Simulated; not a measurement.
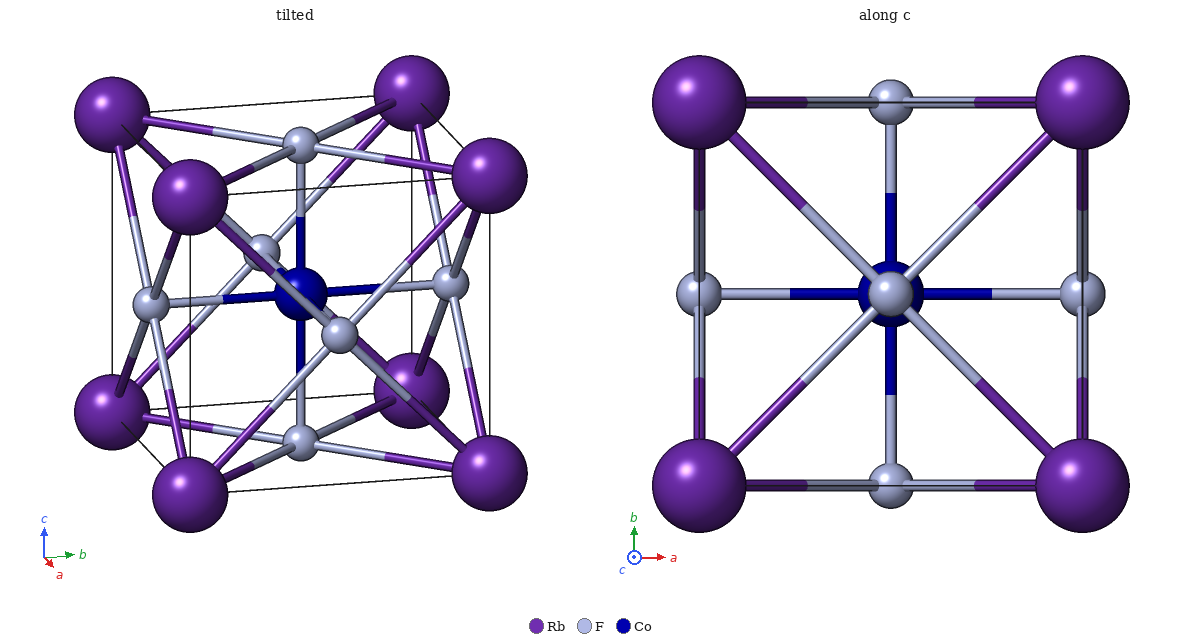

A ball-and-stick rendering, viewed slightly off an axis and along the c axis. Thin lines show the conventional unit cell, with boundary atoms drawn in all their periodic places. Cell: a = 4.15 Å, b = 4.15 Å, c = 4.15 Å, α = 90.00°, β = 90.00°, γ = 90.00°.

The geometry is that of a generated cell, made by putting these elements into a known structure type (the compound may or may not exist in this form), without relaxation. It went into a calculation with the program.

Question: Caption:

Answer: Chemical formula RbCoF3. It belongs to space group Pm-3m (No. 221) and has a primitive cubic lattice. Among the common structure types it is cubic perovskite. Counting shared atoms by their share gives 1 Rb, 1 Co, 3 F, or 5 atoms. Each Rb is bonded to twelve F in a cuboctahedral arrangement at about 2.9 Å. Around each F lie four Rb and two Co in a distorted octahedral arrangement (about 2.9 Å to Rb, 2.1 Å to Co). Around each Co lie six F in an octahedral arrangement at about 2.1 Å. The bonds build a three-dimensional framework.

Setup: unnamed code, DFT, PAW plane waves, PBEsol+U; a 420 eV plane-wave basis, k-points about 0.38 Å⁻¹ apart, Fermi-Dirac smearing of 0.1 eV, U_eff = 6.38 eV on Co d, inter-site V terms, collinear spins.

Question: Which atoms carry magnetic moments in this run, and how do they order?

Answer: The state reached is antiferromagnetic. Sizes: Co 2.6 μB; net moment 0.0 μB in the run's cell of 10 atoms.

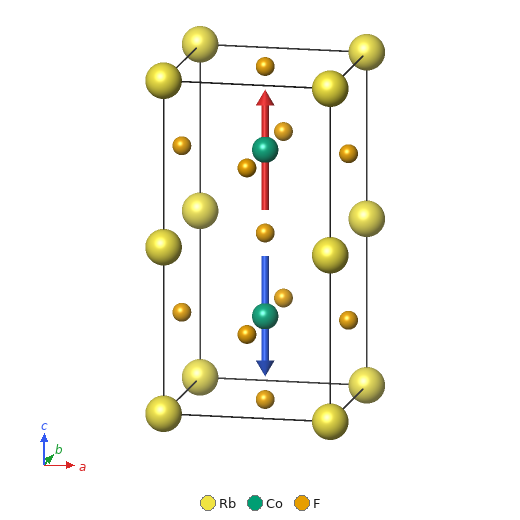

Site moments above 0.25 μB as arrows, small induced ones on non-metal atoms left out (red along the largest or up, blue against, purple across). The run's cell of 10 atoms is drawn, so axes and origin can differ from the first picture.

Question: Does it come out as a metal, or with a gap?

Answer: An insulator at this level, with a gap of 4.71 eV on the k-mesh.

Question: How charged are the atoms, by the Bader scheme?

Answer: Rb +0.88 e; Co +1.49 e; F -0.79 e.

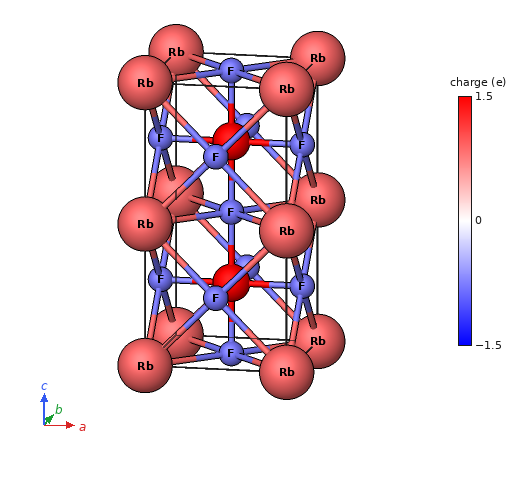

The atoms coloured by those charges. The run's cell of 10 atoms is drawn, so axes and origin can differ from the first picture.

Question: Does this geometry sit at a stationary point of the energy?

Answer: No. The largest force is 0.03 eV/Å, on Rb. The pressure is -1.2 GPa, so the cell would contract.

Cost: the run behind this (10 atoms in its input) needed 84 s (wall time) on 2 threads (processor not recorded). The program was a development build.
